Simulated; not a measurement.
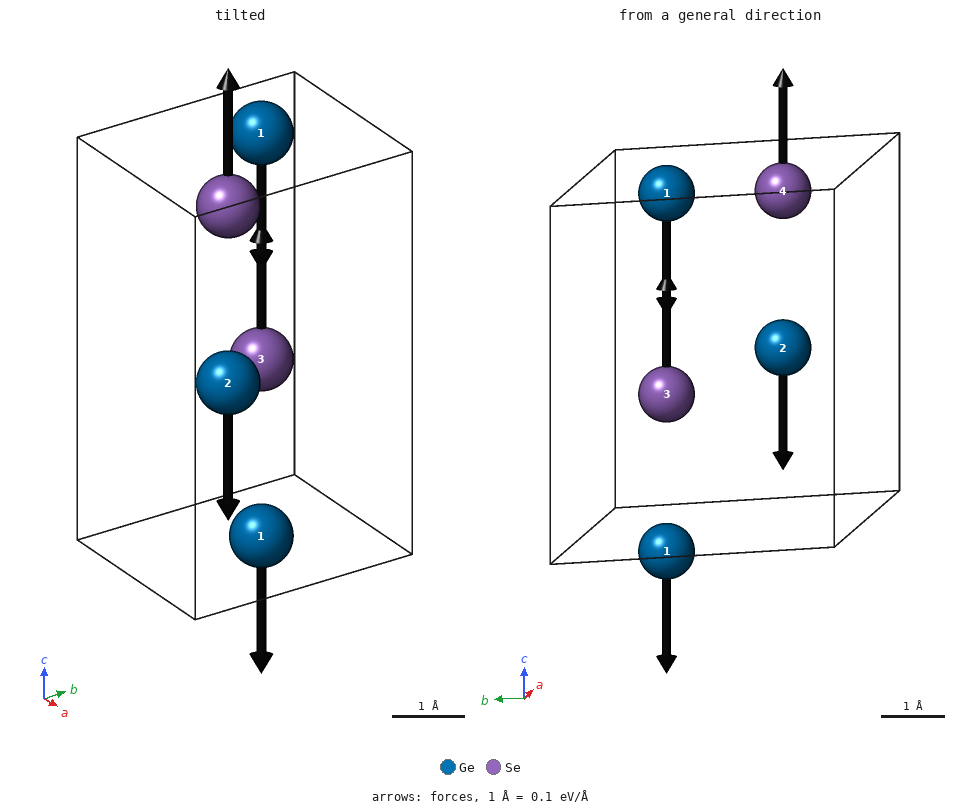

A spheres-only picture of a crystal structure, seen slightly off an axis and from a general direction. Atoms at the boundary of the simulation cell (the box) are drawn once for each face, edge or corner they touch. The arrows are the computed forces on the atoms.

System: GeSe. Computational set-up: unnamed code, DFT, PBE, plane waves, PAW, a kinetic-energy cutoff of 420 eV, a 6×6×4 grid in reciprocal space, no spin polarisation.

Question: Are the atoms in equilibrium?

Answer: No. The atoms still feel forces of up to about 0.16 eV/Å, above a usual threshold of 0.01 to 0.03 eV/Å.

Question: Where is the maximum force, and how large is it?

Answer: Ge1, Ge2, Se3 and Se4, about 0.16 eV/Å.

Question: How big are the forces on each element on average?

Answer: Mean magnitudes: about Ge 0.16 eV/Å, Se 0.16 eV/Å.

Source of the structure: a structure type filled with these elements by a generator (whether the compound takes this form wasn't checked). Earlier steps of the study may have refined or changed the cell and positions. An electronic-structure calculation with the program was run on it.

Time and hardware: the PBE single point behind this (4 atoms in its input) took 2.3 s of wall time on 4 threads of Intel Xeon Platinum 8488C (Sapphire Rapids). The command was `dft run input.yaml --threads 4 --pin off --max-ram 3686MiB --backend cpu --events-out ev --progress --plain --runs-dir out`. The host was shared, and the program was a development build.
